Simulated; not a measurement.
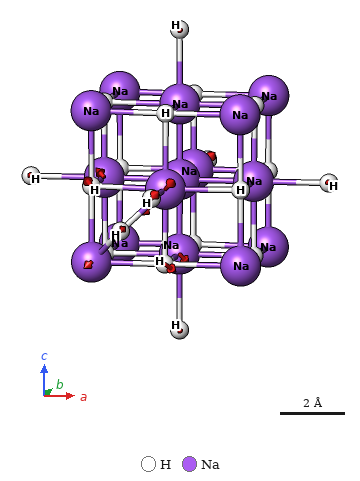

This is a relaxation of a defect cell of composition H₃₂Na₃₃. The starting structure is drawn; red arrows show the displacements, at their true length.

A ball-and-stick model of the atoms within 5.0 Å of the atom that moves most (axes of the cell of the calculation (origin shifted)), seen slightly off an axis.

Computed with an electronic-structure code, DFT, PBEsol, PAW, plane waves. Set-up: plane-wave cutoff 420 eV; k-point mesh 1 × 1 × 1; mesh shifted by (0.25, 0.25, 0.25); collinear spin; atoms relaxed in a fixed cell; force threshold 0.03 eV/Å; at most 80 steps.

Atoms of which element are displaced furthest, and by how much?

Sodium: up to 1.95 Å, against 0.63 Å for hydrogen.

What happened in the run?

A Na atom moves most: 1.95 Å roughly along [−1 −1 −1]. Largest moves by element: Na 1.95 Å, H 0.63 Å. The lattice vectors keep their values. Among the contacts that change: H–Na 4.006 → 2.088 Å, Na–Na 2.413 → 3.987 Å, Na–Na 4.141 → 2.613 Å, Na–Na 2.380 → 3.859 Å. New near contacts form: H–Na (3.37 → 2.21 Å), H–Na (3.39 → 2.21 Å), H–Na (3.40 → 2.25 Å). Near contacts open: H–Na (2.39 → 3.26 Å), Na–Na (2.38 → 3.86 Å), Na–Na (2.41 → 3.86 Å), Na–Na (2.41 → 3.99 Å). Bond angles that change, for instance: H–Na–Na 179.7° → 126.9°, H–Na–H 55.3° → 75.7°, H–Na–Na 89.5° → 105.8°. The energy falls by 3.618 eV per cell of the calculation in 15 geometry steps. The largest force component goes from 1.7 to 0.014 eV/Å. Cost: 2.7 min on 7 threads of Arm Neoverse-V2, peak memory 2.4 GiB.
